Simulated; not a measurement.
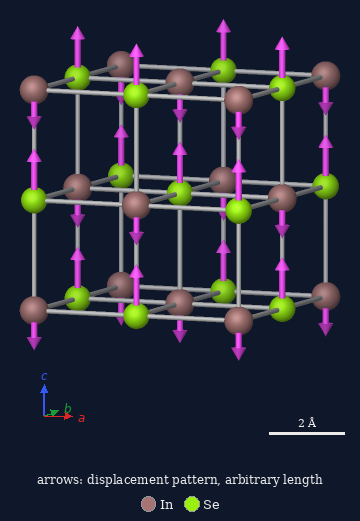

The lowest optical mode of a crystal of InSe (a generated structure), space group Fm-3m (No. 225), at the zone centre. The pink arrows are the displacements of the atoms (eigenvector over the root of the mass), of arbitrary overall length and sign. The picture is a ball-and-stick view of the conventional cell (4 times the calculation's cell), seen slightly off an axis. Lengths and directions refer to the drawn axes.

All numbers below come from DFT PBE, scalar-relativistic, plane waves, PAW. Set-up: plane-wave cutoff 420 eV; k-point mesh 16 × 16 × 16; occupations fermi dirac; smearing width 0.15 eV; no spin polarisation.

The frequencies depend somewhat on the k-mesh and the smearing.

Q: Is this crystal at a minimum with respect to the drawn distortion?

A: Yes: this softest mode has a real frequency, and so have all others here. That speaks for this wave vector alone: the rest of the zone isn't judged here. This is the T₁u mode (triply degenerate; one member of the set is drawn) at 82 cm⁻¹, the only optical level, infrared-active by symmetry. The Se sublattice moves against the In sublattice, along c; it stretches short In–Se bonds (2.97 Å); the kinetic energy is shared as Se 59 %, In 41 %. In this calculation the crystal has no gap, so free carriers would screen its infrared response.

Cost: a run of the PBE phonon calculation behind this took 95 s of wall time on one thread of Intel Xeon Platinum 8375C (Ice Lake), with a peak memory of 1.3 GiB. The command was `dft run input.yaml --threads 1 --pin off --max-ram 2560MiB --backend cpu --events-out ev --progress --plain --runs-dir out`. The host was shared, so the time is rough. The program was a development build.
